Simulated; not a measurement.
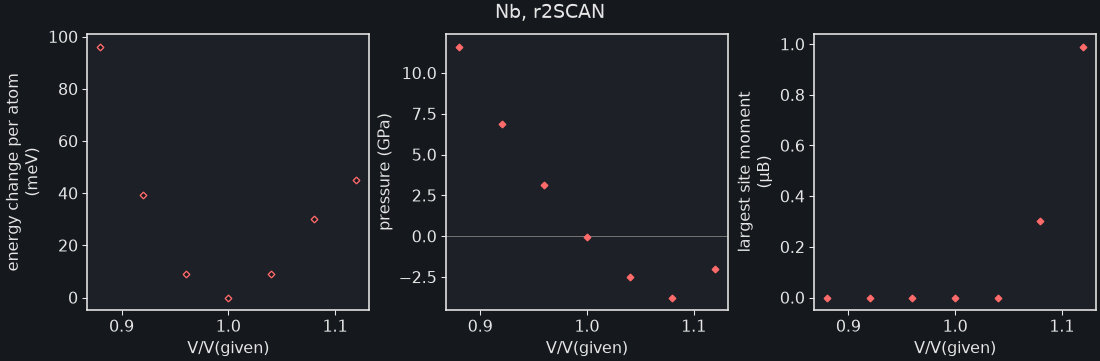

Method: plane-wave DFT, scalar-relativistic PAW made under PBE with cores redone for the functional, no dispersion; the given relaxed cell is scaled uniformly, energy at zero smearing counts from the unscaled cell, pressure at the given Fermi-Dirac smearing is positive in compression. Level: r2SCAN, spin-polarised.

- wave cutoff: 500 eV
- smearing width: 0.05 eV
- k mesh: 15×15×15

Cell as given: a = 4.139 Å, b = 4.139 Å, c = 4.139 Å, α = 60.00°, β = 60.00°, γ = 60.00°; 2 atoms.

**Figure.** Energy change per atom, pressure and largest site moment against V/V(given) for Nb, space group Fd-3m (No. 227).

V(given) is 25.07 Å³/atom.

The energy change per atom is 96.18 meV at V/V(given) 0.88 and 45.12 meV at 1.12; the lowest computed point is at V/V(given) 1.00 (0.00 meV). The pressure goes from 11.61 GPa at V/V(given) 0.88 to −2.03 GPa at 1.12, not monotonically, with a low of −3.76 GPa at 1.08, and changes sign near 1.00. The largest site moment rises from 0.00 μB at V/V(given) 0.88 to 0.99 μB at 1.12; the moment is lost at 0.88, 0.92, 0.96, 1.00 and 1.04.

Input of one of the runs behind the figure:
```
crystal:
  lattice:
    - [0.0, 2.8872693257, 2.8872693257]
    - [2.8872693257, 0.0, 2.8872693257]
    - [2.8872693257, 2.8872693257, 0.0]
  atoms:
    - { symbol: Nb, position: [0.125, 0.125, 0.125], spin: 1.0 }
    - { symbol: Nb, position: [0.875, 0.875, 0.875], spin: 1.0 }
hamiltonian:
  xc: r2scan
  pseudopotentials:
    kind: paw
    paw:
      Nb: "pseudopotentials/Nb.paw"
basis:
  ecutwfc: 500
  fft_grid_basis: typed
kpoints:
  mp_grid: { grid: [15, 15, 15], shift: [0, 0, 0] }
magnetization:
  spin_polarized: true
scf:
  occupations: { method: fermi_dirac, width: 0.05 }
output:
  stress: true
```

Timing: 7 timed runs behind this (r2SCAN equation of state; inputs of 2 atoms) took 9.6 to 17 s of wall time each (median 11 s), on 2 threads of Intel Xeon Platinum 8488C (Sapphire Rapids). Launch command: `dft run input.yaml --threads 2 --pin off --max-ram 6144MiB --backend cpu --events-out ev --progress --plain --runs-dir out`. The hosts were shared with other jobs. The program was a development build.
